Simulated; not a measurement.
System: PbO, space group P6_3mc (No. 186) (cell built by us, not taken from a database).

Starting cell:
```
Pb O
1.0
     4.19966    0.00000    0.00000
    -2.09983    3.63701    0.00000
     0.00000    0.00000    5.85094
Pb O
2 2
Cartesian
  2.0998 1.2123 0.0844
  0.0000 2.4247 3.0098
  2.0998 1.2123 3.5737
  0.0000 2.4247 0.6482
```

How it was computed, with an electronic-structure code: plane-wave density functional theory, PAW datasets, Gaussian smearing 0.05 eV: equation of state, the given cell scaled in volume with shape and atoms relaxed at each volume (as far as symmetry leaves them free); third-order Birch-Murnaghan fit. Level: PBE, no spin polarisation.

```tsv
setting	value
PAW set	soft_2
wave cutoff	420 eV
k mesh	10×10×6
symmetry use	detected
```

V(given) is 22.34 Å³/atom.

What does the calculation give for the energy above the given cell and pressure against V/V(given)? The V/V(given) takes the values 0.945, 0.960, 0.980, 1.000, 1.020, 1.040, 1.070, 1.100.

A third-order Birch–Murnaghan fit gives V0 = 22.33 Å³/atom, B0 = 50.4 GPa. The energy above the given cell is 11.01 meV/atom at V/V(given) 0.945 and 32.11 meV/atom at 1.100; the lowest computed point is at V/V(given) 1.000 (0.00 meV/atom), in a single well. The pressure falls from 3.043 GPa at V/V(given) 0.945 to −4.369 GPa at 1.100, and changes sign near 1.000.

```csv
V/V(given),energy above the given cell (meV/atom),pressure (GPa)
0.945,11.01,3.043
0.960,5.70,2.152
0.980,1.37,1.054
1.000,0.00,0.009
1.020,1.42,-1.013
1.040,5.47,-1.935
1.070,16.32,-3.267
1.100,32.11,-4.369
```

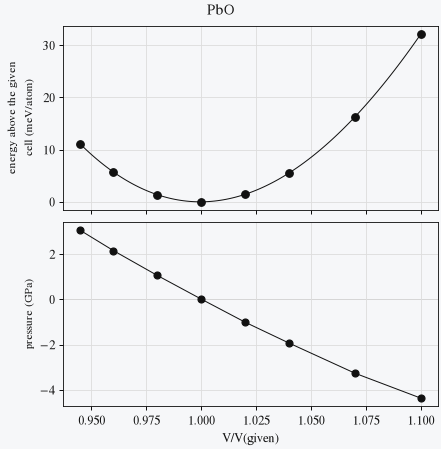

Note: the elastic constants find this structure unstable.

Wall time of the runs with 4 atoms in the input, where recorded: PBE fixed-volume relaxation (7 runs), 21 to 30 s each; PBE single point, 53 s. They ran on 2 threads of Arm Neoverse V1. Launch command: `dft run input.yaml --threads 2 --pin off --max-ram 2662MiB --backend cpu --events-out ev --progress --plain --runs-dir out`. The times give a sense of scale, and aren't a controlled comparison. The hosts were shared with other jobs. The program was a development build.
